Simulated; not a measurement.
# Sr3TiO: what the fields show

Input

```
crystal:
  lattice:
    - [5.2288810127, 0.0, 0.0]
    - [0.0, 5.2288810127, 0.0]
    - [0.0, 0.0, 5.2288810127]
  atoms:
    - { symbol: Sr, position: [0.0, 0.5, 0.5] }
    - { symbol: Sr, position: [0.5, 0.0, 0.5] }
    - { symbol: Sr, position: [0.5, 0.5, 0.0] }
    - { symbol: Ti, position: [0.0, 0.0, 0.0], spin: 2.64 }
    - { symbol: O, position: [0.5, 0.5, 0.5] }
basis:
  ecutwfc: 420
kpoints:
  mp_grid: { grid: [8, 8, 8] }
hamiltonian:
  xc: pbesol
scf:
  occupations: { method: gaussian, width: 0.1 }
output:
  forces: true
  stress: true
  eigenvalues: true
  populations: true
  write_density: true
  write_potential: true
  elf: true
  volumetric_format: npy
magnetization:
  spin_polarized: true
relax:
  adjacent_minimum: "off"
  f_tol: 0.005
  max_steps: 80
  cell: { stress_tol: 0.05 }
```

Command:

```sh
dft run input.yaml --threads 2 --pin off --max-ram 6144MiB --backend cpu --events-out ev --progress --plain --runs-dir out
```

Below, planes, directions and counts refer to the conventional cell (a = 5.18 Å, b = 5.18 Å, c = 5.18 Å, α = 90.00°, β = 90.00°, γ = 90.00°).

The fields are those of the run's last geometry, not of the input's.

Space group Pm-3m; spin-polarised.

These are results of an electronic-structure code, DFT PBEsol, scalar-relativistic, plane waves, PAW, not measurements.

The density is the valence pseudo-density of a PAW calculation; it isn't the true density close to the nuclei.

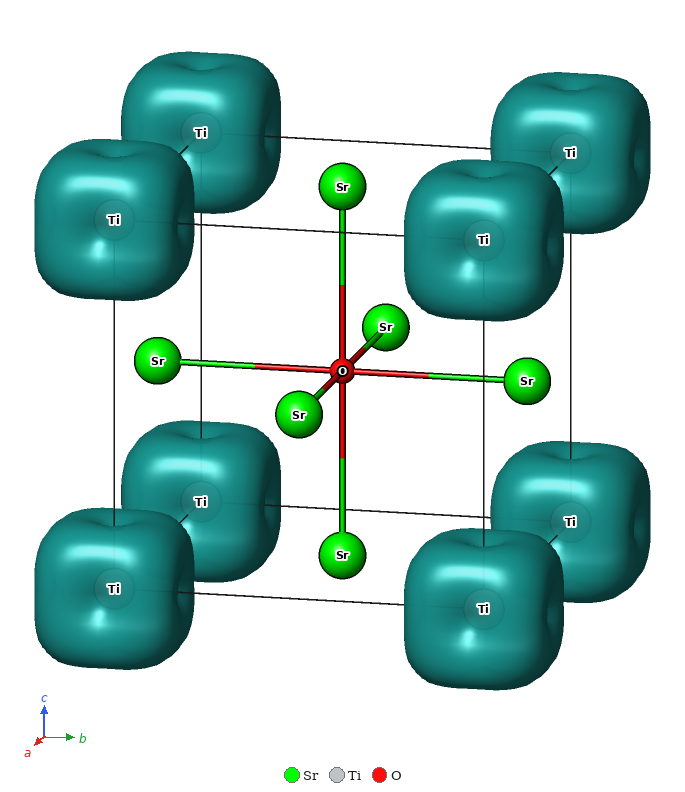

Figure 1. Isosurface of the spin density at +0.08 e/Å³ (teal), seen slightly off an axis. Sticks mark near contacts.

Q: Describe the spin distribution.

A: The largest spin moments sit on Ti: +2.3 μB in one cell of 5 atoms, with smaller moments on Sr (up to +0.06 μB): parallel main moments, as they must be, since the calculation's own cell holds one magnetic site. The cell of the calculation (5 atoms) carries 3.7 μB of net spin moment.

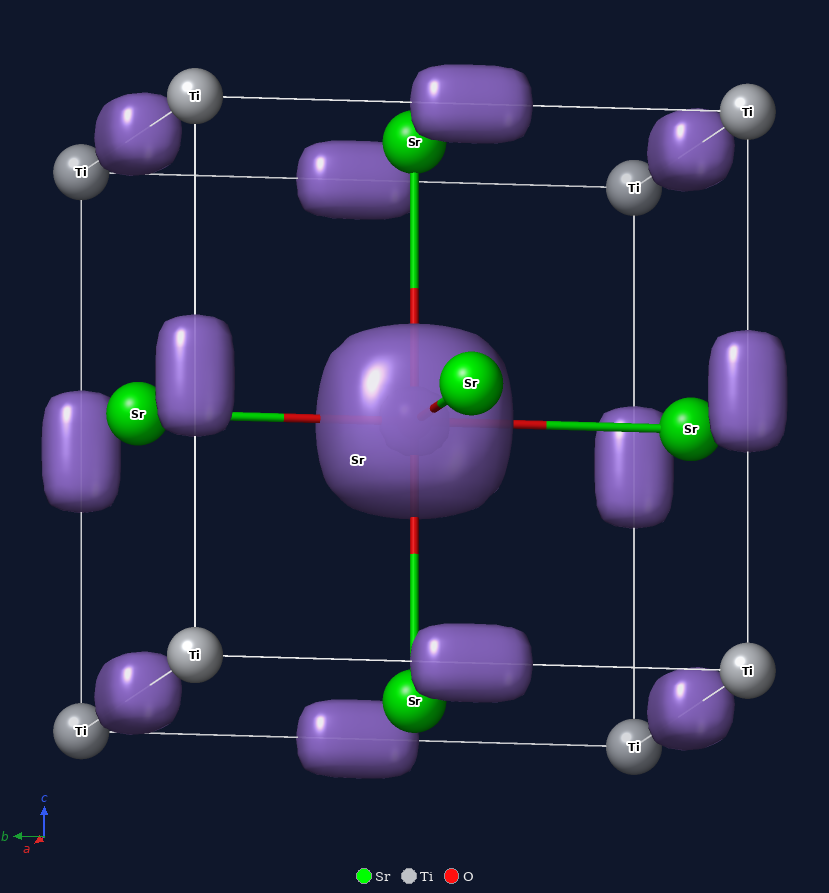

Figure 2. Isosurface of the ELF at 0.65 (purple), seen at an oblique angle. Only the valence region is drawn (cores and ρ < 0.01 e/Å³ removed). Sticks mark near contacts.

Q: What do the ELF domains correspond to?

A: At this value the surface marks out one region wrapped around O (its valence shell) and three pockets between the atoms, centred on no nucleus (multi-centre or interstitial), counted in one cell of 5 atoms. Any copies at cell faces, edges or corners count once.


Sr–O (2.59 Å): the ELF is about 0.10 at the midpoint: no shared electron pair shows on this line. Sr–Ti (3.66 Å): the ELF is about 0.30 at the midpoint (no localised pair shows between them).

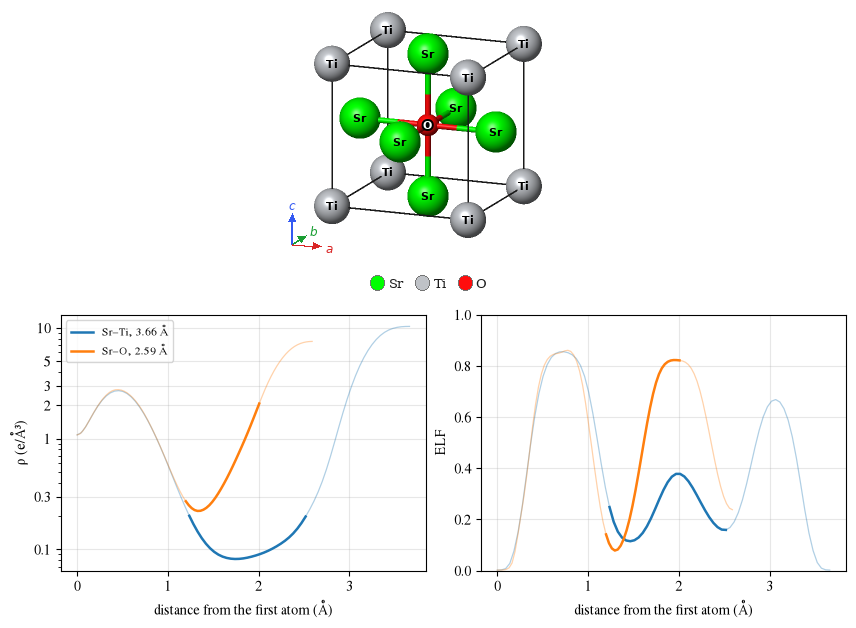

Figure 3. Valence pseudo-density and electron localisation function along straight lines between neighbouring atoms. Thin, pale parts lie inside the atomic spheres. The structure is drawn too.

Q: What can be read from the curves?

A: Sr–Ti (3.66 Å): ρ is about 0.08 e/Å³ halfway; the ELF is about 0.30 at the midpoint; no shared electron pair shows on this line.
Sr–O (2.59 Å): ρ is about 0.23 e/Å³ halfway; the ELF is about 0.10 at the midpoint (no localised pair shows between them).

Q: Does the calculation give a band gap?

A: It has no gap at the Fermi level in this calculation; for some compounds with open d or f shells that is a failure of the functional, or of the magnetic order tried, and not a property.

A run of the PBEsol cell relaxation behind this (5 atoms in its input) needed 71 s on 2 threads of Intel Xeon Platinum 8488C (Sapphire Rapids), with a peak memory of 0.62 GiB. The host was shared, and the program was a development build.
